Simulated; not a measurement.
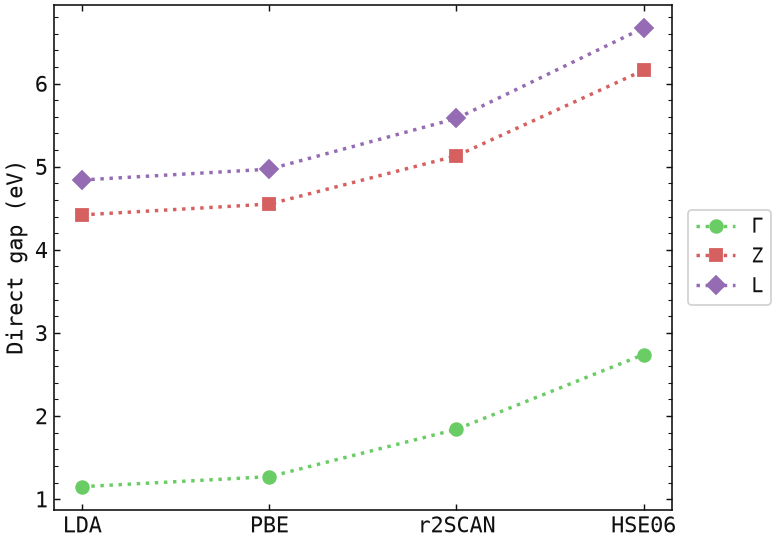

Direct gap at each named k point, by several methods on one cell of corundum-type In2O3, space group R-3c, 10 atoms in the primitive cell, relaxed with r2SCAN; a = 5.508 Å, c = 14.563 Å (hexagonal axes). All runs are without spin-orbit coupling and carry no moments. The names follow the standardised cell of this lattice; in reduced coordinates of the cell that was run, Z is (0.5, 0.5, 0.5) and L is (0.5, 0, 0). The cell is at 6 GPa in PBE. In some of the methods the smallest gap is indirect or lies off these points.

| method | program | Γ (eV) | Z (eV) | L (eV) |
| --- | --- | --- | --- | --- |
| LDA | unnamed code | 1.15 | 4.42 | 4.84 |
| PBE | unnamed code | 1.27 | 4.55 | 4.97 |
| r2SCAN | unnamed code | 1.84 | 5.13 | 5.58 |
| HSE06 | unnamed code | 2.74 | 6.16 | 6.67 |

**What does dielectric-dependent PBE0 give? It was run as: dielectric-dependent PBE0, built-in PAW set, 4×4×4 k mesh, 420 eV cutoff, fixed occupations.**

Exact exchange opens the gap over the semilocal values shown, the highest of which is 1.84 eV (r2SCAN) at Γ. dielectric-dependent PBE0 gives 2.97 eV at Γ, 6.41 eV at Z and 6.92 eV at L, which is +1.70 eV from PBE at Γ.

**Does dielectric-dependent PBE0 open these direct gaps by one amount over PBE?**

The shifts are +1.70 eV at Γ, +1.86 eV at Z and +1.95 eV at L, and at points that aren't plotted +1.97 eV (F): over the named points that both runs hold, a spread of 0.27 eV on a mean of 1.87 eV, so one shift describes them only roughly.

**How do the methods rank at Γ?**

From low to high: LDA 1.15, PBE 1.27, r2SCAN 1.84, HSE06 2.74, dielectric-dependent PBE0 2.97 eV.

Settings. LDA: built-in PAW set, 6×6×6 k mesh, 420 eV cutoff, fixed occupations. PBE: built-in PAW set, 6×6×6 k mesh, 420 eV cutoff, Fermi-Dirac smearing of 0.02 eV. r2SCAN: built-in PAW set, 6×6×6 k mesh, 500 eV cutoff, fixed occupations. HSE06: built-in PAW set, 4×4×4 k mesh, 420 eV cutoff, fixed occupations.

These are five of the 6 methods that were run on this cell. The usual form of In2O3 is bixbyite. LDA, r2SCAN, HSE06 and dielectric-dependent PBE0: the PAW data sets were made with another functional. LDA, GGA and most meta-GGA functionals understate gaps. HSE06 and dielectric-dependent PBE0: the k mesh is thin for exact exchange. Over all k points computed the smallest gap is 1.10 eV in LDA, 1.22 eV in PBE and 1.80 eV in r2SCAN, from the valence top at a point off the named ones to the conduction bottom at Γ. The names follow the standardised cell of this lattice; in reduced coordinates of the cell that was run, F is (0.5, 0, 0.5).

Run times: 5 timed runs behind this (inputs of 10 atoms) took 4.4 s to 3.6 min of wall time each (median 10 s), on 2 to 4 threads of AMD EPYC 7R13 (Zen 3) or Arm Neoverse V2, plus one NVIDIA H100 GPU for one of the runs. Of these: LDA single point, 4.4 s on 4 threads; PBE single point, 5 s on 2 threads; r2SCAN single point, 10 s on 2 threads; HSE06 single point, 86 s on one NVIDIA H100 GPU, with 2 threads. Launch command of the longest: `dft run input.yaml --threads 4 --pin off --max-ram 7372MiB --backend cpu --events-out ev --progress --plain --runs-dir out`. This isn't a like-for-like benchmark. The hosts were shared, and the program was a development build.
